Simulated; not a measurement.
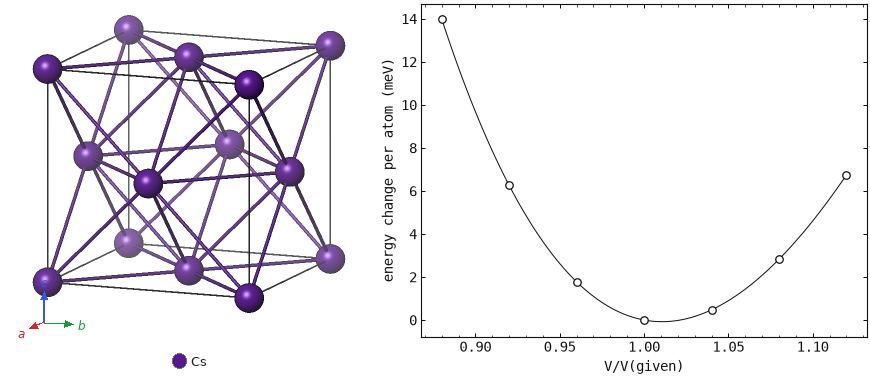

The plot gives the computed energy change per atom against V/V(given) for Cs, space group Fm-3m (No. 225). The conventional cell is drawn beside the plot.

Starting cell:
```cif
data_structure
_symmetry_space_group_name_H-M 'P 1'
_symmetry_Int_Tables_number 1
_cell_length_a 5.7010
_cell_length_b 5.7010
_cell_length_c 5.7010
_cell_angle_alpha 60.000
_cell_angle_beta 60.000
_cell_angle_gamma 60.000
_cell_volume 131.02
loop_
_atom_site_label
_atom_site_type_symbol
_atom_site_fract_x
_atom_site_fract_y
_atom_site_fract_z
_atom_site_occupancy
Cs1 Cs 0.00000 0.00000 0.00000 1
```

Computed with an electronic-structure code: plane-wave DFT, scalar-relativistic PAW made under PBE with cores redone for the functional, no dispersion; the given relaxed cell is scaled uniformly, energy at zero smearing counts from the unscaled cell, pressure at the given Fermi-Dirac smearing is positive in compression. Level: RPBE, no spin polarisation.

wave cutoff 420 eV; smearing width 0.1 eV; k mesh 8×8×8.

V(given) is 131.02 Å³/atom.

From this curve and the settings, what does the calculation give for the pressure at the same points?

The pressure falls from 0.29 GPa at V/V(given) 0.88 to −0.14 GPa at 1.12, and changes sign near 1.01.

```json
{"V/V(given)": "0.88", "pressure (GPa)": "0.29"}
{"V/V(given)": "0.92", "pressure (GPa)": "0.18"}
{"V/V(given)": "0.96", "pressure (GPa)": "0.09"}
{"V/V(given)": "1.00", "pressure (GPa)": "0.02"}
{"V/V(given)": "1.04", "pressure (GPa)": "-0.04"}
{"V/V(given)": "1.08", "pressure (GPa)": "-0.09"}
{"V/V(given)": "1.12", "pressure (GPa)": "-0.14"}
```

Cost: 7 timed runs behind this (RPBE equation of state) took 1.1 to 1.7 s of wall time each (median 1.2 s), on 2 threads of Arm Neoverse V2. Launch command: `dft run input.yaml --threads 2 --pin off --max-ram 5120MiB --backend cpu --events-out ev --progress --plain --runs-dir out`. The hosts were shared, and the program was a development build.
